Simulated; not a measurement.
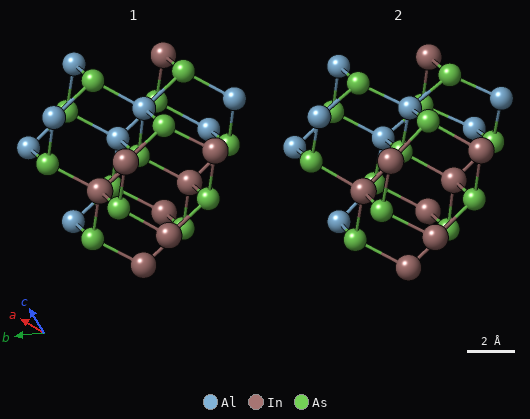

Two geometries of a crystal of Al40In24As64 (a generated structure, set up in P1), drawn at one scale. One is the start of a relaxation, the other its converged end. The picture is a ball-and-stick view of the atoms within 5.8 Å of the atom that moves most (axes of the cell of the calculation (origin shifted)), seen from a free direction.

These are results of DFT, PBEsol, PAW, plane waves, not measurements. Settings: plane-wave cutoff 420 eV; k-point mesh 1 × 1 × 1; mesh shifted by (0.5, 0.5, 0.5); no spin polarisation; cell relaxed at fixed shape; force threshold 0.03 eV/Å; at most 80 steps.

### Which one is relaxed?

Structure 2 is the relaxed one. The largest move relative to the cell is that of an As atom, 0.24 Å along [2 −1 1]. By element the largest moves are As 0.24 Å, In 0.14 Å, Al 0.14 Å. The drawn cell changes as follows: a = b = c 16.493 → 16.467 Å (−0.2 %); the volume changes by −0.5 %. Some distances before and after: As–In 2.473 → 2.618 Å, Al–As 2.589 → 2.451 Å, As–In 2.498 → 2.625 Å, Al–As 2.594 → 2.468 Å. Bond angles that change, for instance: As–Al–As 108.5° → 115.7°, Al–As–Al 108.8° → 115.4°, As–Al–As 110.4° → 104.0°. The space group stays P1 (No. 1). The energy falls by 49.2 meV per atom in 6 geometry steps. The largest force component goes from 2.1 to 0.0059 eV/Å. The pressure goes from 0.55 to −0.01 GPa. Cost: 11 s on 1 × NVIDIA GB200 with 8 threads of Arm Neoverse-V2, peak memory 2.9 GiB.
